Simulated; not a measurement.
Run report: PdB9N9, nudged elastic band

The run: nudged elastic band of PdB9N9 (slab, 19 atoms in the cell). Method and program: DFT PBEsol, scalar-relativistic, plane waves, PAW.

One setting was made poor on purpose. It belongs to a series of runs on one base structure; here: an input spoilt on purpose.

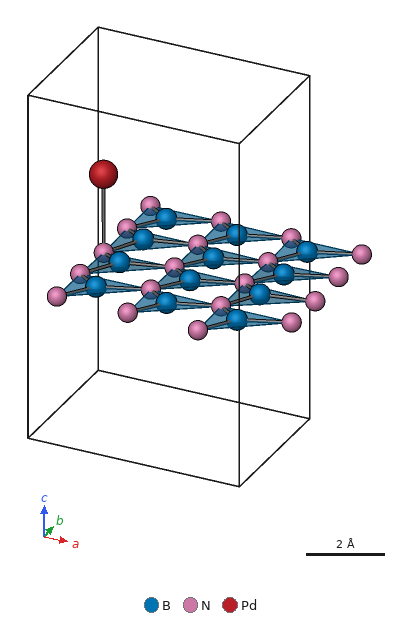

Fig. 1: The starting structure (polyhedral view of the cell of the calculation, with the vacuum cut short, seen slightly off an axis; polyhedra are completed across the faces of the cell).

## Input
```yaml
crystal:
  lattice:
    - [7.53, 0.0, 0.0]
    - [-3.765, 6.521171, 0.0]
    - [0.0, 0.0, 11.0]
  atoms:
    - { symbol: B, position: [-0.01019797, -0.004594, 0.09031015] }
    - { symbol: "N", position: [0.21177953, 0.10580056, 0.09165693] }
    - { symbol: B, position: [-0.01236772, 0.32797935, 0.09690115] }
    - { symbol: "N", position: [0.21227394, 0.44029593, 0.08808086] }
    - { symbol: B, position: [-0.01019744, 0.66272415, 0.09031153] }
    - { symbol: "N", position: [0.2117784, 0.77430622, 0.09165988] }
    - { symbol: B, position: [0.32327404, -0.00420071, 0.09191859] }
    - { symbol: "N", position: [0.54557153, 0.10694817, 0.09284061] }
    - { symbol: B, position: [0.32455259, 0.32797245, 0.09677678] }
    - { symbol: "N", position: [0.54671579, 0.44074163, 0.09172621] }
    - { symbol: B, position: [0.32455123, 0.66490459, 0.09678904] }
    - { symbol: "N", position: [0.54671736, 0.77430258, 0.09173918] }
    - { symbol: B, position: [0.65672177, -0.00420098, 0.09198288] }
    - { symbol: "N", position: [0.878214, 0.10578877, 0.09174254] }
    - { symbol: B, position: [0.65672315, 0.32924933, 0.09197116] }
    - { symbol: "N", position: [0.87821563, 0.44075363, 0.09173453] }
    - { symbol: B, position: [0.65710762, 0.66271802, 0.09034466] }
    - { symbol: "N", position: [0.87890483, 0.77361646, 0.08856837] }
    - { symbol: Pd, position: [0.21119143, 0.43990166, 0.27658146] }
basis:
  ecutwfc: 420.0
kpoints:
  mp_grid: { grid: [2, 2, 1] }
hamiltonian:
  xc: pbesol
scf:
  occupations: { method: fermi_dirac, width: 0.02 }
  lower_state_search: "off"
  max_iter: 60
neb:
  images: 3
  f_tol: 0.05
  initial_path: linear
  max_iterations: 8
  final_atoms:
    - { symbol: B, position: [-0.0099449, -0.00420098, 0.09198288] }
    - { symbol: "N", position: [0.21154733, 0.10578877, 0.09174254] }
    - { symbol: B, position: [-0.00994352, 0.32924933, 0.09197116] }
    - { symbol: "N", position: [0.21154896, 0.44075363, 0.09173453] }
    - { symbol: B, position: [-0.00955905, 0.66271802, 0.09034466] }
    - { symbol: "N", position: [0.21223816, 0.77361646, 0.08856837] }
    - { symbol: B, position: [0.32313536, -0.004594, 0.09031015] }
    - { symbol: "N", position: [0.54511286, 0.10580056, 0.09165693] }
    - { symbol: B, position: [0.32096561, 0.32797935, 0.09690115] }
    - { symbol: "N", position: [0.54560727, 0.44029593, 0.08808086] }
    - { symbol: B, position: [0.32313589, 0.66272415, 0.09031153] }
    - { symbol: "N", position: [0.54511173, 0.77430622, 0.09165988] }
    - { symbol: B, position: [0.65660737, -0.00420071, 0.09191859] }
    - { symbol: "N", position: [0.87890486, 0.10694817, 0.09284061] }
    - { symbol: B, position: [0.65788592, 0.32797245, 0.09677678] }
    - { symbol: "N", position: [0.88004912, 0.44074163, 0.09172621] }
    - { symbol: B, position: [0.65788456, 0.66490459, 0.09678904] }
    - { symbol: "N", position: [0.88005069, 0.77430258, 0.09173918] }
  order_check: true
```

Machine: 1 thread of Intel Xeon @ 2.90GHz (Ice Lake), 16 GiB of memory available, shared host.

Run as:
```bash
dft run input.yaml --threads 1 --pin off --max-ram 3072MiB --backend cpu --events-out ev --progress --plain --runs-dir out
```

## Log
```
Error: invalid value for `neb.final_atoms`: lists 18 atoms but crystal.atoms has 19 — the final endpoint must contain the same atoms in the same order
```

## What the run reported

| quantity | value |
| --- | --- |
| outcome | refused by the program |

The program refused the input: “invalid value for `neb.final_atoms`: lists 18 atoms but crystal.atoms has 19 — the final endpoint must contain the same atoms in the same order” A deliberately poor setting: bad input.

Cost: the PBEsol path search behind this (19 atoms in its input) lasted 0.02 s of wall time on one thread of Intel Xeon Platinum 8375C (Ice Lake). The machine was shared with other jobs. The program was a development build.
